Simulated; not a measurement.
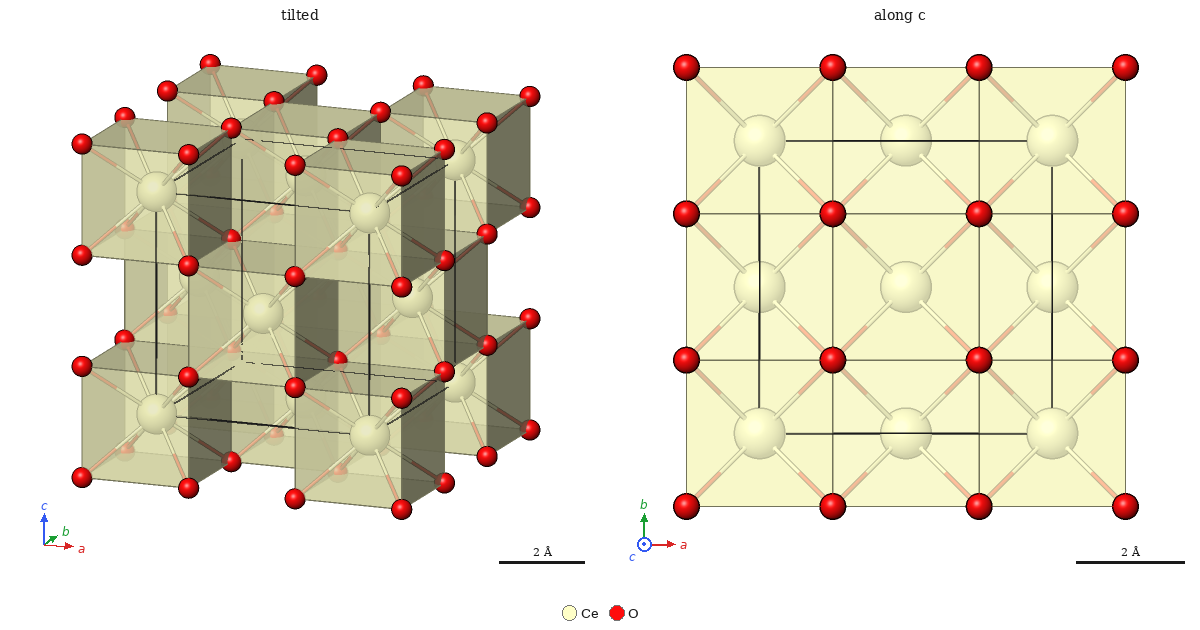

The crystal in a polyhedral representation, seen slightly off an axis and along the c axis. One conventional unit cell is framed, with atoms on its boundary repeated. Some neighbours outside the box are added.

CeO2, fluorite (CaF₂ type), space group Fm-3m (No. 225), a = 5.464 Å, b = 5.464 Å, c = 5.464 Å, α = 90.00°, β = 90.00°, γ = 90.00°. It goes back to a structure type known for this compound. Earlier steps of the study may have refined or changed the cell and positions. A calculation with the program used it as input.

This one geometry was computed with an electronic-structure code (DFT, plane waves, PAW) at five levels of theory: PBE, LDA, r2SCAN, PBEsol and HSE06.

Which level gives the highest pressure at this volume, and what does that say about its equilibrium volume?

Highest: PBE (0.0 GPa), which points to the largest equilibrium volume. Lowest, with the smallest volume: LDA (-10.6 GPa). Levels within 0.5 GPa of each other can't be told apart.

How does the band gap change with the level of theory?

LDA: a gap of 1.86 eV on the k-mesh; PBEsol: a gap of 1.89 eV on the k-mesh; PBE: a gap of 1.89 eV, indirect; r2SCAN: a gap of 2.15 eV on the k-mesh; HSE06: a gap of 3.59 eV on the k-mesh.

Collect the results in a table.

| level | cutoff (eV) | k-mesh of the run's cell | gap (eV) | pressure (GPa) |
| --- | --- | --- | --- | --- |
| PBE | 420 | 12×12×12 | 1.89 | 0.0 |
| LDA | 420 | 12×12×12 | 1.86 | -10.6 |
| r2SCAN | 500 | 12×12×12 | 2.15 | -2.7 |
| PBEsol | 420 | 12×12×12 | 1.89 | -6.5 |
| HSE06 | 420 | 6×6×6 | 3.59 | -7.4 |

Gaps are taken on the k-mesh, the band path or extra points of each run.

Wall times with 3 atoms in the input: PBEsol single point, 5 s; LDA single point, 5.1 s; r2SCAN single point, 23 s; PBE single point, 27 s; HSE06 single point, 57 s. They ran on 2 threads of Arm Neoverse N1. Launch command: `dft run input.yaml --threads 2 --pin off --max-ram 3072MiB --backend cpu --events-out ev --progress --plain --runs-dir out`. Each time covers all that its run computed. The hosts were shared, so the times are rough. The program was a development build.
